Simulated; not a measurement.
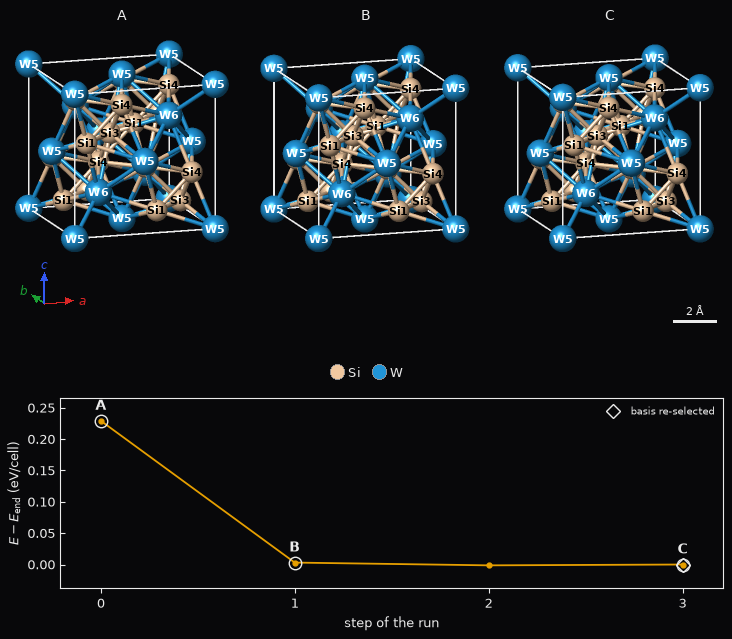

Frames of a relaxation of crystalline Si2W (built on the cubic Laves (C15) type) (coarse preliminary run), marked on the history of the run. A ball-and-stick model of the conventional cell (4 times the calculation's cell), seen slightly off an axis. Lengths and directions refer to the drawn axes.

Case: cubic Laves (C15) type (Fd-3m, No. 227).

Level of theory: DFT r2SCAN, scalar-relativistic, plane waves, PAW.

Input file:
```yaml
crystal:
  lattice:
    - [0.0, 3.452651238, 3.452651238]
    - [3.452651238, 0.0, 3.452651238]
    - [3.452651238, 3.452651238, 0.0]
  atoms:
    - { symbol: Si, position: [0.625, 0.625, 0.625] }
    - { symbol: Si, position: [0.125, 0.625, 0.625] }
    - { symbol: Si, position: [0.625, 0.625, 0.125] }
    - { symbol: Si, position: [0.625, 0.125, 0.625] }
    - { symbol: W, position: [0.0, 0.0, 0.0] }
    - { symbol: W, position: [0.25, 0.25, 0.25] }
basis:
  ecutwfc: 500
kpoints:
  mp_grid: { grid: [4, 4, 4] }
hamiltonian:
  xc: r2scan
scf:
  occupations: { method: gaussian, width: 0.1 }
  lower_state_search: "off"
output:
  forces: true
  stress: true
  eigenvalues: true
relax:
  adjacent_minimum: "off"
  f_tol: 0.04
  max_steps: 70
  cell: { stress_tol: 0.4 }
```

Command:
```bash
dft run input.yaml --threads 1 --pin off --max-ram 3072MiB --backend cpu --events-out ev --progress --plain --runs-dir out
```

> Describe the path.

No atom moves by more than 0.005 Å relative to the cell. The drawn cell changes as follows: a = b = c 6.905 → 6.755 Å (−2.2 %); the volume changes by −6.4 %. Some distances before and after: W5–W6 2.990 → 2.925 Å, Si1–W5 2.863 → 2.801 Å, Si1–Si2 2.441 → 2.388 Å. The space group stays Fd-3m (No. 227). Over 2 accepted moves (3 points after the start) the energy falls by 0.229 eV per cell of the calculation. All forces vanish by symmetry, so only the cell relaxes. Pressure: −12.93 GPa at the start and −0.27 GPa at the end. The SCF was repeated once at an unchanged geometry on a basis and grid sized afresh for the cell, which shifted the energy by 1.3 meV per cell of the calculation at most. The run took 14 s on 1 thread of Arm Neoverse V2, on a shared host, peak memory 0.53 GiB. From step 0 to 1: volume −7.4 %, energy −0.226 eV per cell of the calculation. From step 1 to 3: volume +1.1 %, energy −3.1 meV per cell of the calculation.

```csv
step,"E − E(0), meV/atom","pressure, GPa","volume, Å³/atom",note
0,0.00,-12.93,13.719,
1,-37.67,2.14,12.711,
2,-38.41,-0.26,12.845,
3,-38.19,-0.27,12.845,"same geometry, new basis"
```
